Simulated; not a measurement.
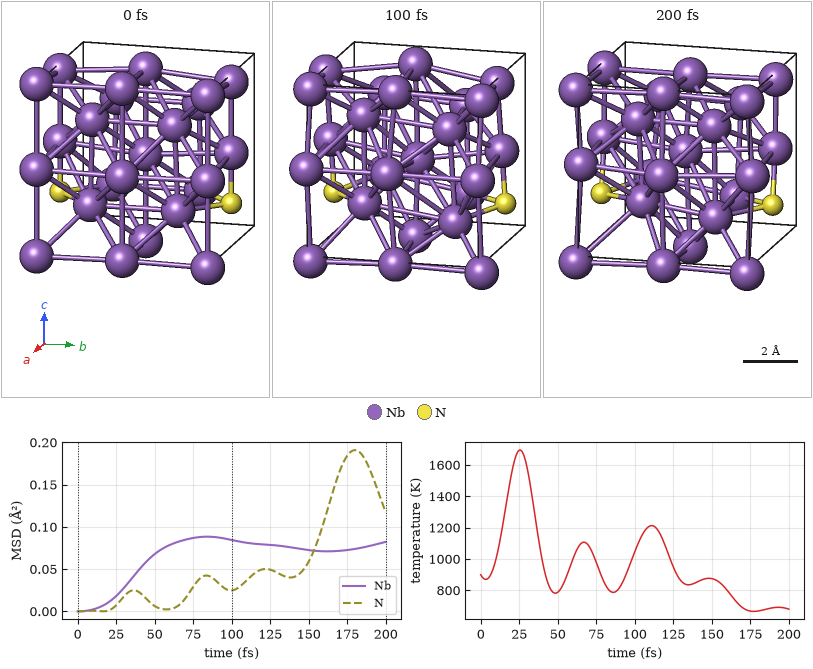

First-principles dynamics of Nb with an interstitial N (17 atoms in the cell), 200 fs long. Frames and the history of the run. The picture is a ball-and-stick view of the simulation cell, seen slightly off an axis. Bonds to atoms that aren't drawn are left out.

Level of theory: DFT PBEsol, scalar-relativistic, plane waves, PAW. Run with plane-wave cutoff 150 eV; k-point mesh 2 × 2 × 2; Fermi-Dirac smearing 0.05 eV; Nosé-Hoover thermostat (NVT); set temperature 900 K; time step 1 fs; thermostat time 50.0 fs.

Q: Describe the run.

A: Root-mean-square distances from the starting positions over the second half, with the common drift of all atoms taken out: N 0.31 Å, Nb 0.28 Å. That is small against the typical shortest distance between atoms in the first frame, about 2.8 Å: the atoms vibrate about their sites and the arrangement holds. Over the second half the temperature averages 861 K (spread ±176 K). The potential energy in the second half lies on average 101 meV per atom below the first frame. The first frame is far from relaxed (forces up to 7.1 eV/Å), so much of the motion is the structure settling. The conserved quantity stays between −0.13 and 0.0068 meV per atom of its start. A straight-line fit has a slope that amounts to −0.042 meV per atom over 200 fs (under 0.1 % of the mean kinetic energy), and the ripple about it is under 0.1 % of the kinetic energy's fluctuation. With a drift under 2 % and a ripple under 7 %, the integration is accurate. The plane-wave cutoff is below what these potentials need, so energies and forces are off.

Limits of the set-up: the cell has an odd number of electrons but was run without spin polarisation; the k-point mesh may be coarse for a cell with partly filled bands; the cutoff lies below the recommended one; the periodic images lie only 6.6 Å apart, so the values are limited by the cell's size.

The run took 4.4 min on 2 threads of Intel(R) Xeon(R) Platinum 8488C (Sapphire Rapids), with other jobs on the host, peak memory 0.54 GiB.
